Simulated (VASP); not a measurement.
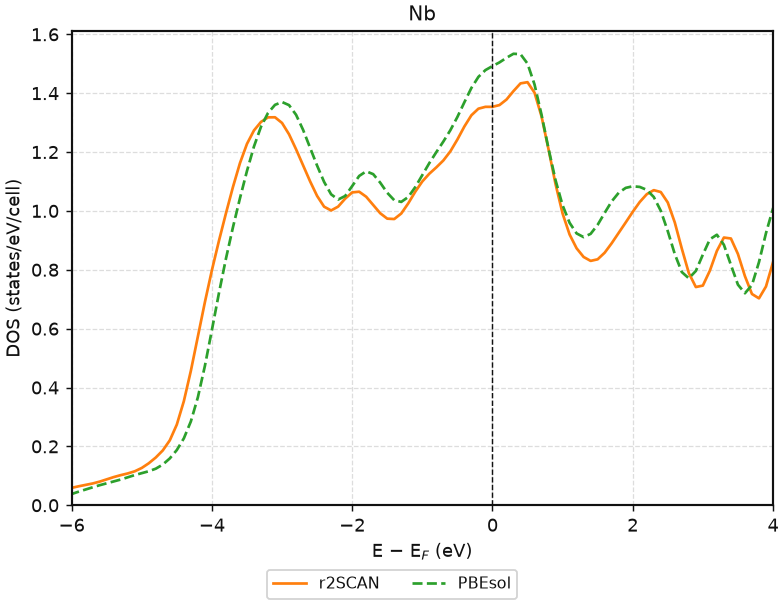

Total densities of states of fcc Nb, space group Fm-3m, 1 atom in the primitive cell (cubic a = 4.168 Å), by two methods on the same cell. The DOS curves are built from the levels of the k mesh with Gaussians 0.55 eV wide, which also blur the band edges; ripples of that width can come from the mesh. Each is counted from its own Fermi level.

Question: How do the methods compare?

Answer: r2SCAN gives a metal with about 1.4 states per eV and cell at the Fermi level and PBEsol gives a metal with about 1.5 states per eV and cell at the Fermi level.

Settings. r2SCAN: VASP PAW PBE potentials, release 64 (Nb_sv), no spin polarisation, no spin-orbit coupling, 18×18×18 k mesh, 520 eV cutoff, Gaussian smearing of 0.1 eV (VASP 6.6.1). PBEsol: VASP PAW PBE potentials, release 64 (Nb_sv), no spin polarisation, no spin-orbit coupling, 18×18×18 k mesh, 900 eV cutoff, Gaussian smearing of 0.1 eV (VASP 6.6.1).

The cell is at 0 GPa in PBEsol and 5 GPa in r2SCAN. The PAW data sets were made with another functional. This isn't the form of Nb at room conditions, which is bcc.

Wall time of the runs: PBEsol single point, 38 s; r2SCAN single point, 62 s. They ran on one MPI rank of Intel Xeon 6975P-C (Granite Rapids). Launch command: `mpirun -np 1 vasp_std > vasp.out`. The times give a sense of scale, and aren't a controlled comparison. The hosts were shared with other jobs, which can slow a run.
